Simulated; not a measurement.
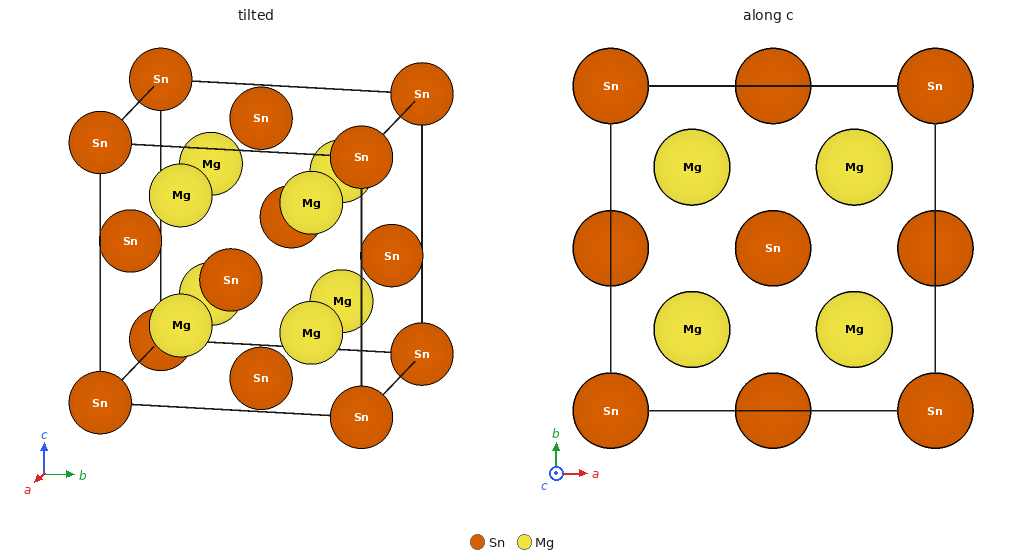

Shown here is a spheres-only view of the crystal, taken slightly off an axis and along the c axis. Atoms at the boundary of the conventional unit cell (the box) are drawn once for each face, edge or corner they touch.

Mg₂Sn, antifluorite, space group Fm-3m (No. 225), a = 6.489 Å, b = 6.489 Å, c = 6.489 Å, α = 90.00°, β = 90.00°, γ = 90.00°. Its origin is a structure type filled with these elements by a generator (whether the compound takes this form wasn't checked). The cell was then strained or its atoms displaced on purpose. A calculation with the program used it as input.

This one geometry was computed with an electronic-structure code (DFT, plane waves, PAW) at three levels of theory: HSE06, r2SCAN and r2SCAN with spin-orbit coupling. It was relaxed with r2SCAN and then strained.

Q: How does the band gap change with the level of theory?

A: r2SCAN with spin-orbit coupling: a gap of 0.12 eV, indirect; r2SCAN: a gap of 0.28 eV, indirect; HSE06: a gap of 0.37 eV, indirect.

Q: Collect the results in a table.

A:
| level | cutoff (eV) | k-mesh of the run's cell | gap (eV) | pressure (GPa) |
| --- | --- | --- | --- | --- |
| HSE06 | 420 | 4×4×4 | 0.37 | 7.3 |
| r2SCAN | 500 | 6×6×6 | 0.28 | 7.3 |
| r2SCAN with spin-orbit coupling | 500 | 6×6×6 | 0.12 | 7.2 |

Gaps are taken on the k-mesh, the band path or extra points of each run.

Cost: 3 timed runs behind this (inputs of 3 atoms) took 2.2 to 28 s of wall time each, on 2 threads of AMD EPYC 7R13 (Zen 3), plus one NVIDIA H100 GPU for 2 of the runs. Among them: r2SCAN single point, 2.2 s on 2 threads; HSE06 single point, 28 s on one NVIDIA H100 GPU, with 2 threads. Each time covers all that its run computed. The hosts were shared with other jobs. The program was a development build.
